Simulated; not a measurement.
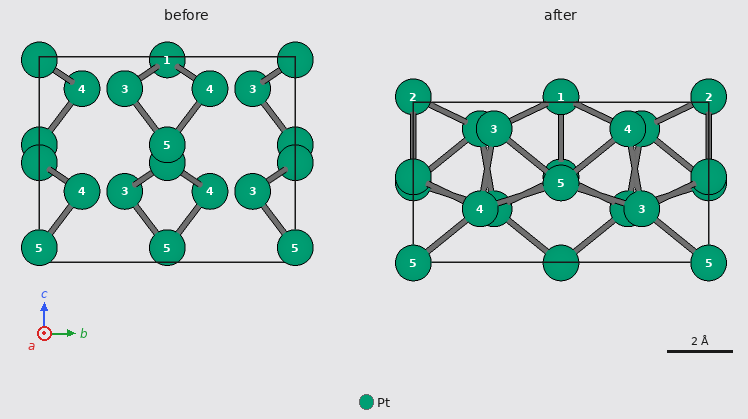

The structure of crystalline Pt (built on the random type) (coarse preliminary run) before (left) and after (right) a relaxation, at one scale.

The picture is a ball-and-stick view of the conventional cell (4 times the calculation's cell), seen along the a axis. Lengths and directions refer to the drawn axes.

Case: random cell with space group Fmm2 (No. 42).

Level of theory: DFT PBE, scalar-relativistic, plane waves, PAW.

Input file:
```yaml
crystal:
  lattice:
    - [0.0, 3.9970173898, 3.2105490081]
    - [3.6898254328, 0.0, 3.2105490081]
    - [3.6898254328, 3.9970173898, 0.0]
  atoms:
    - { symbol: Pt, position: [0.76586, 0.26586, 0.23414] }
    - { symbol: Pt, position: [0.26586, 0.76586, 0.73414] }
    - { symbol: Pt, position: [0.82217, 0.48883, 0.51117] }
    - { symbol: Pt, position: [0.48883, 0.82217, 0.17783] }
    - { symbol: Pt, position: [0.92897, 0.92897, 0.07103] }
basis:
  ecutwfc: 420
kpoints:
  mp_grid: { grid: [4, 4, 4] }
hamiltonian:
  xc: pbe
scf:
  occupations: { method: gaussian, width: 0.1 }
  lower_state_search: "off"
output:
  forces: true
  stress: true
  eigenvalues: true
relax:
  adjacent_minimum: "off"
  f_tol: 0.04
  max_steps: 70
  cell: { stress_tol: 0.4 }
```

Summarise the run.

The largest moves relative to the cell, 0.67 Å, are those of Pt1 and Pt2. Pt2 goes along [−2 0 1]. Cell: a 7.380 → 7.991 Å (+8.3 %), b 7.994 → 9.223 Å (+15.4 %), c 6.421 → 5.002 Å (−22.1 %). Volume −2.7 %. Among the contacts that change: Pt3–Pt4 2.665 → 4.177 Å, Pt1–Pt5 4.196 → 2.692 Å, Pt3–Pt4 (another image) 3.476 → 2.538 Å, Pt1–Pt2 3.690 → 2.755 Å. New near contacts form: Pt1–Pt5 (4.20 → 2.69 Å), Pt2–Pt5 (4.20 → 2.69 Å), Pt3–Pt4 (3.48 → 2.54 Å). Bond angles that change, for instance: Pt1–Pt3–Pt2 97.9° → 61.5°, Pt3–Pt2–Pt4 66.0° → 101.7°, Pt3–Pt5–Pt4 74.4° → 102.0°. The space group stays Fmm2 (No. 42). After 21 accepted moves (24 points after the start) the energy has fallen by 2988 meV per atom. The largest force component goes from 21 to 0.011 eV/Å. The pressure goes from 87.32 to −0.03 GPa. The line search rejected the trial step at point 9 of the run, counted from 0. At 2 points the geometry stayed and the basis and grid were re-selected for the new cell (energy shift of 2.8 meV per atom at most each time). The run took roughly 4 core-minutes on a shared host.
